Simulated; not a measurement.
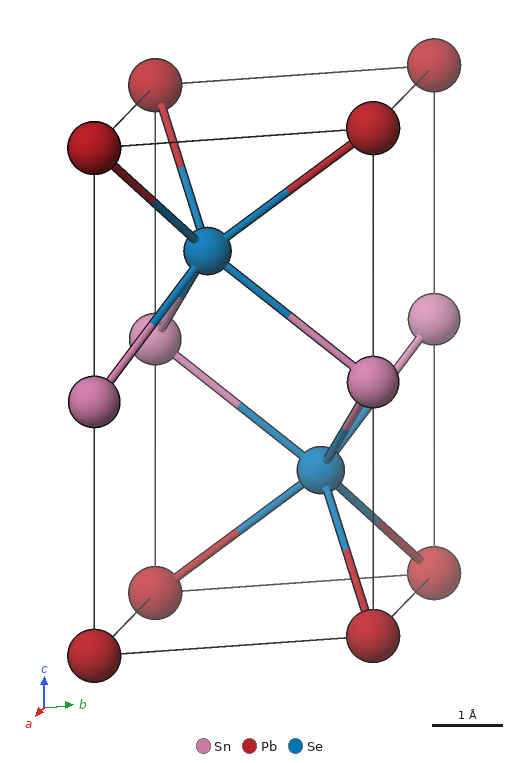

Ball-and-stick model, viewed slightly off an axis. The wireframe shows the simulation cell.

```
CELL_PARAMETERS angstrom
4.24626 0.00000 0.00000
-2.12313 3.67737 0.00000
0.00000 0.00000 7.53698
ATOMIC_POSITIONS crystal
Sn 0.00000 0.00000 0.50000
Pb 0.00000 0.00000 0.00000
Se 0.33333 0.66667 0.25714
Se 0.66667 0.33333 0.74286
```

Setup: DFT PBE, scalar-relativistic, plane waves, PAW; wavefunction cutoff 420 eV, k-points on a 12×12×6 grid, Gaussian smearing of 0.1 eV, no spin polarisation.

Q: How are the electrons shared out in a Bader analysis?

A: Sn +0.88 e; Pb +0.85 e; Se -0.86 e.

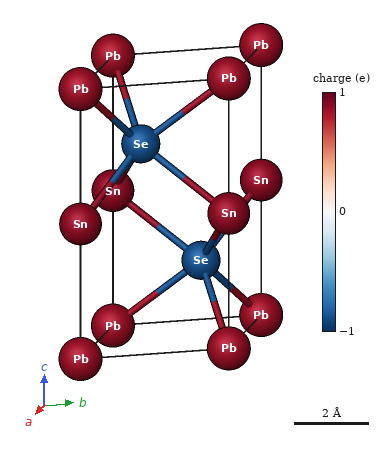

The atoms coloured by those charges.

Starting structure: a structure type filled with these elements by a generator (whether the compound takes this form wasn't checked). Earlier steps of the study may have refined or changed the cell and positions. The program was used for an electronic-structure calculation on it.

Run time: the PBE single point behind this (4 atoms in its input) took 78 s on one thread of Arm Neoverse V2, with a peak memory of 0.8 GiB. The host was shared, so the time is rough. The program was a development build.
